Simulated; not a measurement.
Input

```
crystal:
  lattice:
    - [-5.7296817503, -5.7296817503, 0.0]
    - [5.7296817503, -5.7296817503, 0.0]
    - [0.0, 0.0, 11.5229543219]
  atoms:
    - { symbol: Zn, position: [0.5, 0.5, 0.5] }
    - { symbol: In, position: [0.5, 0.0, -0.0001165324] }
    - { symbol: In, position: [0.0, 0.0, 0.5] }
    - { symbol: In, position: [0.0, 0.5, 0.0001165324] }
    - { symbol: In, position: [0.2572127177, 0.748629854, 0.2552536595] }
    - { symbol: In, position: [0.251370146, 0.2572127177, 0.7447463405] }
    - { symbol: In, position: [0.7427872823, 0.251370146, 0.2552536595] }
    - { symbol: In, position: [0.748629854, 0.7427872823, 0.7447463405] }
    - { symbol: Cu, position: [0.5, 0.5, 0.0] }
    - { symbol: Cu, position: [0.5, 0.0, 0.4964269547] }
    - { symbol: Cu, position: [0.0, 0.0, 0.0] }
    - { symbol: Cu, position: [0.0, 0.5, 0.5035730453] }
    - { symbol: Cu, position: [0.2546560534, 0.2488445583, 0.2529331423] }
    - { symbol: Cu, position: [0.2488445583, 0.7453439466, 0.7470668577] }
    - { symbol: Cu, position: [0.7453439466, 0.7511554417, 0.2529331423] }
    - { symbol: Cu, position: [0.7511554417, 0.2546560534, 0.7470668577] }
    - { symbol: Se, position: [0.2676293215, 0.4819510255, 0.1261028613] }
    - { symbol: Se, position: [0.2683191196, 0.9828560278, 0.6250126759] }
    - { symbol: Se, position: [0.7668598708, 0.9843825814, 0.1268806563] }
    - { symbol: Se, position: [0.7543255516, 0.4812945673, 0.6163269081] }
    - { symbol: Se, position: [0.4812945673, 0.2456744484, 0.3836730919] }
    - { symbol: Se, position: [0.4819510255, 0.7323706785, 0.8738971387] }
    - { symbol: Se, position: [0.9828560278, 0.7316808804, 0.3749873241] }
    - { symbol: Se, position: [0.9843825814, 0.2331401292, 0.8731193437] }
    - { symbol: Se, position: [0.2456744484, 0.5187054327, 0.6163269081] }
    - { symbol: Se, position: [0.2331401292, 0.0156174186, 0.1268806563] }
    - { symbol: Se, position: [0.7316808804, 0.0171439722, 0.6250126759] }
    - { symbol: Se, position: [0.7323706785, 0.5180489745, 0.1261028613] }
    - { symbol: Se, position: [0.0156174186, 0.7668598708, 0.8731193437] }
    - { symbol: Se, position: [0.0171439722, 0.2683191196, 0.3749873241] }
    - { symbol: Se, position: [0.5180489745, 0.2676293215, 0.8738971387] }
    - { symbol: Se, position: [0.5187054327, 0.7543255516, 0.3836730919] }
basis:
  ecutwfc: 420
kpoints:
  mp_grid: { grid: [6, 6, 4] }
  band_path: { path: [[0.0, 0.0, 0.0], [0.05, 0.0, 0.0]], npoints: 1 }
hamiltonian:
  xc: pbesol
scf:
  occupations: { method: gaussian, width: 0.1 }
  n_extra_bands: 19
output:
  forces: true
  stress: true
  eigenvalues: true
  write_density: true
  write_potential: true
  elf: true
  volumetric_format: npy
```

Launched as:

```sh
dft run input.yaml --threads 8 --pin off --max-ram 22528MiB --backend cpu --events-out ev --progress --plain --runs-dir out
```

Below, planes, directions and counts refer to the conventional cell (a = 8.10 Å, b = 8.10 Å, c = 11.52 Å, α = 90.00°, β = 90.00°, γ = 90.00°).

Space group P-4; a generated structure, not necessarily the stable one; computed without spin polarisation.

All numbers below come from DFT PBEsol, scalar-relativistic, plane waves, PAW.

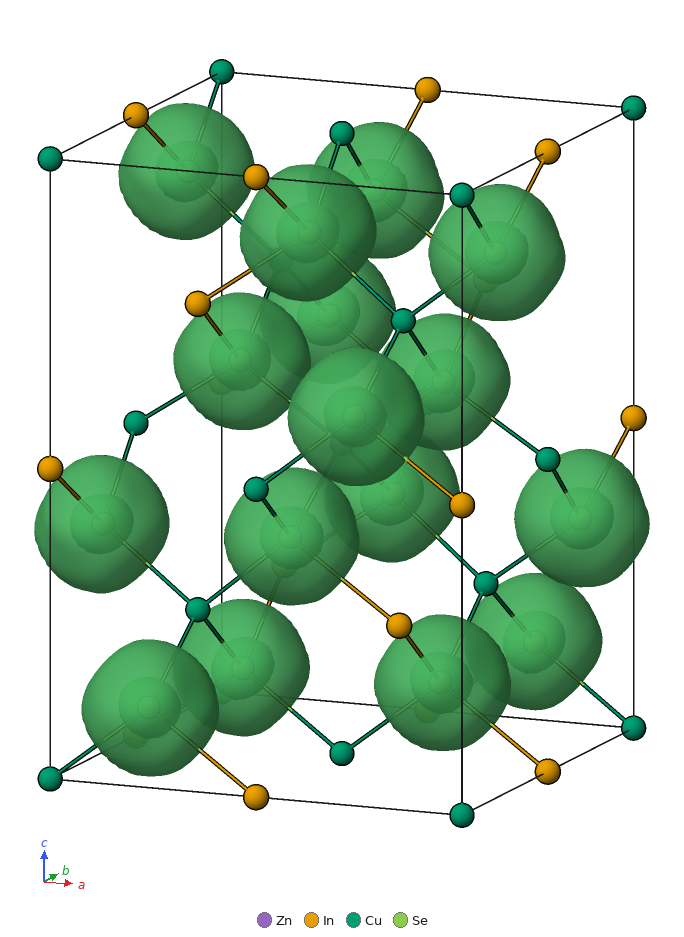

ZnIn$_{7}$Cu$_{8}$Se$_{16}$. Isosurface of the ELF at 0.65 (green), seen slightly off an axis. Only the valence region is drawn (cores and ρ < 0.01 e/Å³ removed). Sticks mark near contacts.

**Where are the electrons localised?**

At this value the surface marks out 16 regions wrapped around Se (the valence shell of each), counted in one cell of 32 atoms. Any copies at cell faces, edges or corners count once. Along the contacts the grid gives the following. Cu–Se (2.38 Å): the ELF is about 0.50 at the midpoint. Zn–Se (2.46 Å): the ELF is about 0.60 at the midpoint.

Time and hardware: the run behind this (32 atoms in its input) took 3.7 min of wall time on 8 threads of AMD EPYC 7R43 (Zen 3), with a peak memory of 11 GiB. The host was shared with other jobs. The program was a development build.
